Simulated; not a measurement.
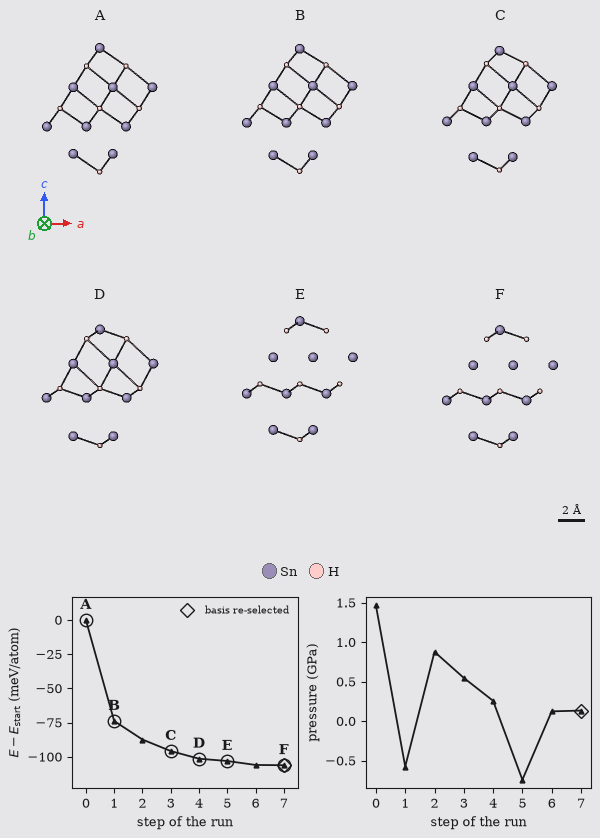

Frames of a relaxation of a crystal of Sn₃H₂ (built on the tetradymite_166 type) (coarse preliminary run), marked on the history of the run. A ball-and-stick model of the atoms within 5.0 Å of the atom that moves most (axes of the conventional cell (3 times the calculation's cell)), seen along the b axis. Lengths and directions refer to the drawn axes.

Case: tetradymite type (R-3m, No. 166).

Level of theory: DFT PBE, scalar-relativistic, plane waves, PAW. Settings: plane-wave cutoff 420 eV; k-point mesh 6 × 6 × 6; occupations gaussian; smearing width 0.1 eV; no spin polarisation; cell and atoms relaxed; force threshold 0.04 eV/Å; at most 70 steps.

Q: What happens along the run?

A: The largest moves relative to the cell, 0.37 Å, are those of H atoms. Largest moves by element: H 0.37 Å, Sn 0.33 Å. The volume changes by +2.4 %, with a = b 3.560 → 3.597 Å (+1.0 %), c 24.754 → 24.832 Å (+0.3 %). Near-neighbour distances that change, for instance: H–Sn 2.495 → 2.197 Å, H–Sn 2.636 → 2.903 Å. The space group stays R-3m (No. 166). After 6 accepted moves (7 points after the start) the energy has fallen by 106 meV per atom. Largest force component: 1.7 eV/Å at the start, 0.035 eV/Å at the end. Pressure: 1.47 GPa at the start and 0.13 GPa at the end. At 1 point the geometry stayed and the basis and grid were re-selected for the new cell (energy shift of 0.2 meV per atom at most each time). Cost: 45 s on 1 thread of Intel(R) Xeon(R) Platinum 8259CL CPU @ 2.50GHz (Skylake/Cascade Lake) (shared host), peak memory 0.44 GiB. Energy changes below include the shifts from bases selected anew. From step 0 to 1: Sn atoms move most (0.20 Å), volume +0.6 %, energy −73.8 meV per atom. From step 1 to 3: Sn atoms move most (0.13 Å), volume −1.0 %, energy −22.0 meV per atom. From step 3 to 4: H atoms move most (0.20 Å), volume +3.8 %, energy −5.6 meV per atom. From step 4 to 5: Sn atoms move most (0.11 Å), volume +0.8 %, energy −1.7 meV per atom. From step 5 to 7: volume −1.8 %, energy −3.1 meV per atom.
